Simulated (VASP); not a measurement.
# Si: molecular dynamics (part 7 of 7)

Continued. System: Si (defect cell, 17 atoms in the cell). Method: Kohn-Sham DFT of a periodic cell, PBE, VASP PAW PBE potentials, recommended, no spin polarisation (VASP 6.6.1); cutoff 520 eV, 2×2×2 k-mesh, fermi-dirac of 0.02 eV. It belongs to a series of runs on one base structure; here: dynamics from the start.

Geometry of the input (Å; fractional positions):
```
0.0000  5.4300  5.4300
5.4300  0.0000  5.4300
5.4300  5.4300  0.0000
Si 0.0072  -0.0224  0.0077
Si 0.1249  0.1152  0.1244
Si 0.0141  -0.0024  0.4956
Si 0.1541  0.1120  0.6141
Si -0.0164  0.4854  -0.0169
Si 0.1094  0.6081  0.1099
Si 0.0072  0.5056  0.4794
Si 0.1248  0.6264  0.6131
Si 0.4961  -0.0024  0.0136
Si 0.6136  0.1120  0.1545
Si 0.5207  0.0193  0.5212
Si 0.6464  0.1483  0.6458
Si 0.4790  0.5056  0.0077
Si 0.6136  0.6264  0.1244
Si 0.4959  0.5160  0.4955
Si 0.6136  0.6526  0.6141
Si 0.8048  0.3031  0.8053
```

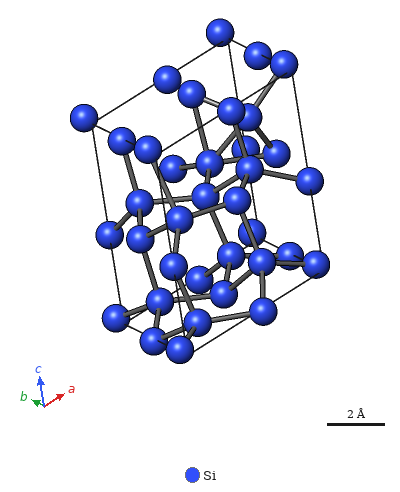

*The geometry at step 34 of the log (ball-and-stick view of the cell of the calculation, seen slightly off an axis).*

Trajectory as extended XYZ, continued
```
17
Lattice="0.0000 5.4300 5.4300 5.4300 0.0000 5.4300 5.4300 5.4300 0.0000" Properties=species:S:1:pos:R:3:forces:R:3 step=28 energy=-85.95344 temperature=424.7
Si    0.3435    5.4555    5.4791   -2.0724   0.1581  -0.8846
Si    1.1955    1.2607    1.6905    0.9029   0.1213   1.3090
Si    2.5536    2.4810    0.2729   -0.4924   0.2058  -0.9589
Si    3.8294    4.0364    1.2509    1.4538   0.8098   0.5340
Si    8.2665   10.7353    8.3599   -0.3877   1.0041  -1.0900
Si    4.0838    1.3441    4.2353    1.2646  -0.8786  -0.5567
Si    5.3555    8.0957    8.0923    0.3741   0.3824   1.5228
Si    6.9489    3.9506    4.1537   -1.5385  -1.1924  -0.2206
Si    5.2578    2.9101    8.1671    0.4124  -0.2252  -0.1970
Si    1.4273    4.3380    3.7120    0.6742  -0.3314   0.2486
Si    8.4000    5.7349    7.9815    0.1340  -0.6154   0.7945
Si    4.0929    6.9736    4.2385    0.2236   0.2109  -0.3880
Si    2.7625    2.8081    5.3166   -0.8714  -0.2707  -0.7525
Si    3.9387    4.1172    6.6593    1.1992   1.0300   0.6515
Si    5.4252    5.3799    5.1991    0.1450  -0.5214   1.1241
Si    6.7347    6.5680    6.7706   -0.4096  -0.2117  -0.3737
Si    6.0457    8.6191    5.9418   -1.0105   0.3277  -0.7633
17
Lattice="0.0000 5.4300 5.4300 5.4300 0.0000 5.4300 5.4300 5.4300 0.0000" Properties=species:S:1:pos:R:3:forces:R:3 step=29 energy=-85.94481 temperature=420.4
Si    0.3581    5.4532    5.4759   -2.1193   0.3473  -0.6630
Si    1.2007    1.2616    1.7006    0.7872   0.0624   1.2211
Si    2.5519    2.4709    0.2756   -0.5166   0.2268  -0.9638
Si    3.8263    4.0264    1.2490    1.4830   0.9084   0.5812
Si    8.2662   10.7409    8.3573   -0.3753   0.9210  -0.8901
Si    4.0941    1.3392    4.2489    1.1862  -0.7996  -0.6351
Si    5.3603    8.1072    8.0886    0.3597   0.2487   1.5125
Si    6.9502    3.9414    4.1596   -1.4904  -1.0171  -0.3196
Si   10.6776    8.3386    8.1655    0.5486  -0.1642  -0.1358
Si    1.4175    4.3521    3.7164    0.7576  -0.4653   0.0283
Si    8.4018    5.7381    7.9782    0.1069  -0.6797   0.7426
Si    4.0873    6.9781    4.2366    0.2437   0.1545  -0.3843
Si    2.7593    2.8068    5.3253   -0.7082  -0.2995  -0.7995
Si    3.9424    4.1210    6.6634    1.1009   1.0241   0.5671
Si    5.4193    5.3824    5.1954    0.1872  -0.5945   1.0739
Si    6.7330    6.5621    6.7623   -0.4233  -0.0983  -0.2880
Si    6.0456    8.6186    5.9224   -1.1253   0.2268  -0.6448
17
Lattice="0.0000 5.4300 5.4300 5.4300 0.0000 5.4300 5.4300 5.4300 0.0000" Properties=species:S:1:pos:R:3:forces:R:3 step=30 energy=-85.95552 temperature=425.4
Si    0.3698    5.4514    5.4718   -2.1275   0.5461  -0.4014
Si    1.2070    1.2626    1.7123    0.6505   0.0058   1.0833
Si    2.5495    2.4611    0.2770   -0.5262   0.2615  -0.9378
Si    3.8253    4.0176    1.2479    1.4797   0.9756   0.6065
Si    8.2653   10.7476    8.3535   -0.3653   0.8044  -0.6690
Si    4.1062    1.3331    4.2617    1.0755  -0.7046  -0.6989
Si    5.3656    8.1191    8.0870    0.3524   0.1191   1.4654
Si    6.9494    3.9307    4.1650   -1.4205  -0.8183  -0.4226
Si   10.6681    8.3368    8.1637    0.6848  -0.1038  -0.0798
Si    1.4088    4.3656    3.7209    0.8332  -0.5937  -0.1920
Si    8.4038    5.7403    7.9758    0.0711  -0.7304   0.6766
Si    4.0819    6.9827    4.2343    0.2748   0.0960  -0.3610
Si    2.7552    2.8052    5.3329   -0.5115  -0.3097  -0.8107
Si    3.9477    4.1261    6.6683    0.9742   0.9814   0.4524
Si    5.4136    5.3841    5.1932    0.2208  -0.6567   1.0070
Si    6.7306    6.5561    6.7537   -0.4201   0.0165  -0.1908
Si    6.0439    8.6183    5.9022   -1.2414   0.1121  -0.5264
17
Lattice="0.0000 5.4300 5.4300 5.4300 0.0000 5.4300 5.4300 5.4300 0.0000" Properties=species:S:1:pos:R:3:forces:R:3 step=31 energy=-85.98032 temperature=437.3
Si    0.3785    5.4504    5.4671   -2.0908   0.7335  -0.1109
Si    1.2142    1.2637    1.7256    0.4939  -0.0309   0.9067
Si    2.5464    2.4516    0.2772   -0.5297   0.3116  -0.8820
Si    3.8263    4.0101    1.2477    1.4437   1.0030   0.6041
Si    8.2640   10.7555    8.3488   -0.3494   0.6572  -0.4322
Si    4.1196    1.3261    4.2735    0.9349  -0.5980  -0.7497
Si    5.3714    8.1311    8.0873    0.3529  -0.0094   1.3838
Si    6.9466    3.9189    4.1698   -1.3310  -0.6059  -0.5141
Si   10.6595    8.3348    8.1618    0.8184  -0.0443  -0.0360
Si    1.4012    4.3782    3.7250    0.8966  -0.7123  -0.3994
Si    8.4060    5.7416    7.9744    0.0281  -0.7627   0.5999
Si    4.0769    6.9875    4.2314    0.3162   0.0386  -0.3154
Si    2.7503    2.8031    5.3393   -0.2984  -0.2977  -0.7852
Si    3.9543    4.1326    6.6738    0.8331   0.9063   0.3161
Si    5.4082    5.3848    5.1923    0.2473  -0.7109   0.9284
Si    6.7277    6.5501    6.7448   -0.4004   0.1321  -0.0891
Si    6.0405    8.6182    5.8812   -1.3647  -0.0130  -0.4206
17
Lattice="0.0000 5.4300 5.4300 5.4300 0.0000 5.4300 5.4300 5.4300 0.0000" Properties=species:S:1:pos:R:3:forces:R:3 step=32 energy=-86.01381 temperature=453.3
Si    0.3844    5.4504    5.4622   -2.0125   0.8961   0.1894
Si    1.2220    1.2646    1.7400    0.3255  -0.0476   0.6985
Si    2.5425    2.4426    0.2761   -0.5212   0.3754  -0.7973
Si    3.8293    4.0041    1.2483    1.3769   0.9958   0.5795
Si    8.2621   10.7643    8.3435   -0.3206   0.4885  -0.1891
Si    4.1344    1.3182    4.2843    0.7650  -0.4763  -0.7943
Si    5.3777    8.1431    8.0896    0.3516  -0.1372   1.2765
Si    6.9421    3.9063    4.1739   -1.2239  -0.3825  -0.5892
Si   10.6521    8.3328    8.1598    0.9430   0.0140  -0.0023
Si    1.3948    4.3899    3.7287    0.9513  -0.8167  -0.5852
Si    8.4081    5.7418    7.9738   -0.0217  -0.7777   0.5165
Si    4.0724    6.9923    4.2281    0.3649  -0.0215  -0.2535
Si    2.7450    2.8006    5.3447   -0.0794  -0.2668  -0.7348
Si    3.9620    4.1403    6.6797    0.6763   0.8066   0.1674
Si    5.4032    5.3846    5.1928    0.2677  -0.7529   0.8343
Si    6.7242    6.5442    6.7358   -0.3617   0.2455   0.0186
Si    6.0352    8.6181    5.8597   -1.4787  -0.1407  -0.3282
17
Lattice="0.0000 5.4300 5.4300 5.4300 0.0000 5.4300 5.4300 5.4300 0.0000" Properties=species:S:1:pos:R:3:forces:R:3 step=33 energy=-86.05038 temperature=470.8
Si    0.3875    5.4516    5.4577   -1.9003   1.0196   0.4790
Si    1.2304    1.2655    1.7555    0.1490  -0.0482   0.4672
Si    2.5379    2.4341    0.2739   -0.4929   0.4471  -0.6920
Si    3.8342    3.9994    1.2496    1.2817   0.9592   0.5407
Si    8.2598   10.7738    8.3379   -0.2690   0.3026   0.0598
Si    4.1502    1.3097    4.2940    0.5705  -0.3316  -0.8423
Si    5.3844    2.7249    2.6636    0.3349  -0.2716   1.1489
Si    6.9358    3.8932    4.1772   -1.1010  -0.1517  -0.6505
Si   10.6460    8.3309    8.1579    1.0540   0.0702   0.0286
Si    1.3897    4.4005    3.7315    0.9927  -0.9020  -0.7377
Si    8.4102    5.7410    7.9739   -0.0768  -0.7784   0.4292
Si    4.0684    6.9971    4.2245    0.4132  -0.0892  -0.1866
Si    2.7396    2.7977    5.3491    0.1343  -0.2293  -0.6744
Si    3.9707    4.1491    6.6858    0.5019   0.6899   0.0211
Si    5.3985    5.3834    5.1943    0.2741  -0.7748   0.7231
Si    6.7202    6.5387    6.7269   -0.3041   0.3585   0.1327
Si    6.0279    8.6178    5.8377   -1.5597  -0.2605  -0.2415
17
Lattice="0.0000 5.4300 5.4300 5.4300 0.0000 5.4300 5.4300 5.4300 0.0000" Properties=species:S:1:pos:R:3:forces:R:3 step=34 energy=-86.08470 temperature=487.3
Si    0.3880    5.4542    5.4538   -1.7574   1.0916   0.7467
Si    1.2389    1.2664    1.7716   -0.0271  -0.0375   0.2236
Si    2.5327    2.4262    0.2707   -0.4395   0.5211  -0.5744
Si    3.8409    3.9960    1.2518    1.1623   0.9015   0.4931
Si    8.2572   10.7836    8.3324   -0.1906   0.1089   0.3037
Si    4.1668    1.3007    4.3025    0.3495  -0.1625  -0.9002
Si    5.3916    2.7363    2.6692    0.2958  -0.4207   1.0044
Si    6.9280    3.8798    4.1796   -0.9648   0.0796  -0.6935
Si   10.6413    8.3290    8.1560    1.1458   0.1219   0.0635
Si    1.3860    4.4098    3.7333    1.0153  -0.9709  -0.8483
Si    8.4123    5.7391    7.9746   -0.1341  -0.7651   0.3439
Si    4.0649    7.0018    4.2206    0.4553  -0.1663  -0.1186
Si    2.7344    2.7945    5.3526    0.3331  -0.1931  -0.6145
Si    3.9801    4.1589    6.6920    0.3071   0.5598  -0.1142
Si    5.3942    5.3811    5.1969    0.2678  -0.7702   0.5939
Si    6.7158    6.5337    6.7181   -0.2278   0.4735   0.2571
Si    6.0185    8.6171    5.8154   -1.5883  -0.3637  -0.1577
17
Lattice="0.0000 5.4300 5.4300 5.4300 0.0000 5.4300 5.4300 5.4300 0.0000" Properties=species:S:1:pos:R:3:forces:R:3 step=35 energy=-86.11239 temperature=500.6
Si    0.3861    5.4583    5.4509   -1.5830   1.1022   0.9800
Si    1.2473    1.2672    1.7879   -0.1967  -0.0103  -0.0242
Si    2.5268    2.4190    0.2668   -0.3676   0.5881  -0.4523
Si    3.8491    3.9939    1.2546    1.0269   0.8257   0.4420
Si    8.2543    5.3637    2.8973   -0.0860  -0.0899   0.5378
Si    4.1839    1.2915    4.3098    0.1056   0.0290  -0.9693
Si    5.3992    2.7472    2.6762    0.2296  -0.5825   0.8399
Si    6.9189    3.8666    4.1811   -0.8099   0.3102  -0.7177
Si   10.6382    8.3273    8.1542    1.2147   0.1710   0.0962
Si    1.3837    4.4178    3.7339    1.0145  -1.0207  -0.9083
Si    8.4141    5.7361    7.9758   -0.1927  -0.7356   0.2601
Si    4.0621    7.0063    4.2165    0.4887  -0.2489  -0.0547
Si    2.7296    2.7911    5.3552    0.5046  -0.1600  -0.5552
Si    3.9898    4.1695    6.6981    0.0993   0.4208  -0.2293
Si    5.3903    5.3777    5.2003    0.2494  -0.7418   0.4533
Si    6.7111    6.5294    6.7096   -0.1377   0.5874   0.3870
Si    6.0069    8.6159    5.7929   -1.5598  -0.4464  -0.0855
17
Lattice="0.0000 5.4300 5.4300 5.4300 0.0000 5.4300 5.4300 5.4300 0.0000" Properties=species:S:1:pos:R:3:forces:R:3 step=36 energy=-86.13036 temperature=509.2
Si    0.3820    5.4639    5.4493   -1.3720   1.0463   1.1684
Si    1.2556    1.2680    1.8043   -0.3575   0.0347  -0.2674
Si    2.5204    2.4126    0.2623   -0.2806   0.6499  -0.3314
Si    3.8588    3.9929    1.2580    0.8774   0.7376   0.3902
Si    8.2512    5.3735    2.8930    0.0378  -0.2900   0.7545
Si    4.2011    1.2824    4.3158   -0.1533   0.2366  -1.0486
Si    5.4072    2.7572    2.6844    0.1370  -0.7510   0.6590
Si    6.9087    3.8538    4.1815   -0.6405   0.5349  -0.7134
Si   10.6368    8.3258    8.1525    1.2626   0.2187   0.1268
Si    1.3828    4.4244    3.7333    0.9849  -1.0474  -0.9077
Si    8.4157    5.7321    7.9773   -0.2449  -0.6906   0.1826
Si    4.0599    7.0104    4.2123    0.5138  -0.3327   0.0059
Si    2.7256    2.7874    5.3571    0.6371  -0.1264  -0.4970
Si    3.9998    4.1806    6.7038   -0.1110   0.2744  -0.3148
Si    5.3867    5.3733    5.2043    0.2279  -0.6887   0.3037
Si    6.7062    6.5259    6.7017   -0.0375   0.6967   0.5150
Si    5.9931    8.6141    5.7702   -1.4802  -0.5038  -0.0247
17
Lattice="0.0000 5.4300 5.4300 5.4300 0.0000 5.4300 5.4300 5.4300 0.0000" Properties=species:S:1:pos:R:3:forces:R:3 step=37 energy=-86.13698 temperature=512.4
Si    0.3760    5.4709    5.4494   -1.1261   0.9199   1.3118
Si    1.2633    1.2688    1.8203   -0.5084   0.0968  -0.5026
Si    2.5137    2.4072    0.2573   -0.1893   0.7038  -0.2129
Si    3.8697    3.9929    1.2619    0.7190   0.6406   0.3368
Si    8.2483    5.3830    2.8897    0.1748  -0.4846   0.9484
Si    4.2181    1.2736    4.3203   -0.4177   0.4502  -1.1350
Si    5.4153    2.7663    2.6934    0.0208  -0.9197   0.4610
Si    6.8976    3.8417    4.1810   -0.4533   0.7494  -0.6734
Si   10.6371    8.3246    8.1510    1.2857   0.2656   0.1477
Si    1.3832    4.4295    3.7314    0.9257  -1.0518  -0.8475
Si    8.4169    5.7272    7.9791   -0.2898  -0.6273   0.1114
Si    4.0584    7.0140    4.2082    0.5268  -0.4148   0.0639
Si    2.7224    2.7836    5.3582    0.7246  -0.0887  -0.4397
Si    4.0095    4.1921    6.7091   -0.3128   0.1242  -0.3682
Si    5.3835    5.3680    5.2087    0.2085  -0.6141   0.1514
Si    6.7013    6.5233    6.6945    0.0637   0.7949   0.6324
Si    5.9773    8.6117    5.7475   -1.3554  -0.5405   0.0187
17
Lattice="0.0000 5.4300 5.4300 5.4300 0.0000 5.4300 5.4300 5.4300 0.0000" Properties=species:S:1:pos:R:3:forces:R:3 step=38 energy=-86.13212 temperature=510.1
Si    0.3684    5.4792    5.4513   -0.8499   0.7354   1.4076
Si    1.2703    1.2697    1.8356   -0.6418   0.1714  -0.7220
Si    2.5067    2.4026    0.2520   -0.0934   0.7500  -0.1015
Si    3.8816    3.9938    1.2663    0.5596   0.5336   0.2888
Si    8.2455    5.3919    2.8877    0.3134  -0.6695   1.1128
Si    4.2346    1.2654    4.3233   -0.6801   0.6673  -1.2287
Si    5.4234    2.7740    2.7031   -0.1167  -1.0877   0.2488
Si    6.8859    3.8306    4.1796   -0.2557   0.9481  -0.6017
Si   10.6391    8.3238    8.1496    1.2850   0.3116   0.1583
Si    1.3850    4.4332    3.7284    0.8396  -1.0374  -0.7290
Si    8.4177    5.7214    7.9811   -0.3229  -0.5493   0.0477
Si    4.0577    7.0171    4.2042    0.5338  -0.4909   0.1165
Si    2.7202    2.7796    5.3588    0.7662  -0.0470  -0.3849
Si    4.0189    4.2038    6.7138   -0.5046  -0.0350  -0.3893
Si    5.3805    5.3618    5.2133    0.1969  -0.5219   0.0023
Si    6.6964    6.5218    6.6882    0.1625   0.8802   0.7337
Si    5.9597    8.6084    5.7249   -1.1924  -0.5571   0.0398
17
Lattice="0.0000 5.4300 5.4300 5.4300 0.0000 5.4300 5.4300 5.4300 0.0000" Properties=species:S:1:pos:R:3:forces:R:3 step=39 energy=-86.11711 temperature=502.9
Si    0.3597    5.4886    5.4551   -0.5564   0.5028   1.4629
Si    1.2764    1.2709    1.8499   -0.7507   0.2488  -0.9162
Si    2.4995    2.3992    0.2465    0.0044   0.7881  -0.0010
Si    3.8942    3.9954    1.2711    0.3961   0.4248   0.2459
Si    8.2432    5.3998    2.8872    0.4430  -0.8365   1.2426
Si    4.2501    1.2581    4.3245   -0.9266   0.8769  -1.3204
Si    5.4314    2.7803    2.7131   -0.2754  -1.2529   0.0218
Si    6.8738    3.8209    4.1773   -0.0423   1.1306  -0.4938
Si   10.6430    8.3234    8.1485    1.2570   0.3583   0.1595
Si    1.3878    4.4355    3.7244    0.7323  -1.0074  -0.5616
Si    8.4181    5.7149    7.9831   -0.3436  -0.4594  -0.0062
Si    4.0577    7.0195    4.2003    0.5288  -0.5577   0.1601
Si    2.7191    2.7756    5.3588    0.7658  -0.0015  -0.3336
Si    4.0275    4.2154    6.7181   -0.6801  -0.1979  -0.3794
Si    5.3778    5.3549    5.2179    0.1958  -0.4112  -0.1392
Si    6.6918    6.5215    6.6828    0.2517   0.9480   0.8154
Si    5.9404    8.6045    5.7023   -0.9981  -0.5556   0.0434
```

Results in brief

- outcome: finished
- mean temperature over the second half: 523 K
- trajectory: 40 frames kept
- electrons treated: 68
- potential energy (free energy of the electrons) (last step): −86.1171 eV
- Fermi energy of the self-consistent step (last step): 6.774 eV
- pressure (without the kinetic term) (last step): 4.09 GPa
- final volume (last step): 320.21 Å³
- largest force (length of the vector) (last step): 1.836 eV/Å
- hardware: 1 thread of AMD EPYC (Zen 3), 64 GiB of memory available, shared host
- wall time: 46 min
- peak memory: 0.63 GiB

Remarks

The k-point mesh may be coarse for a cell of this size, so the results may not be converged.
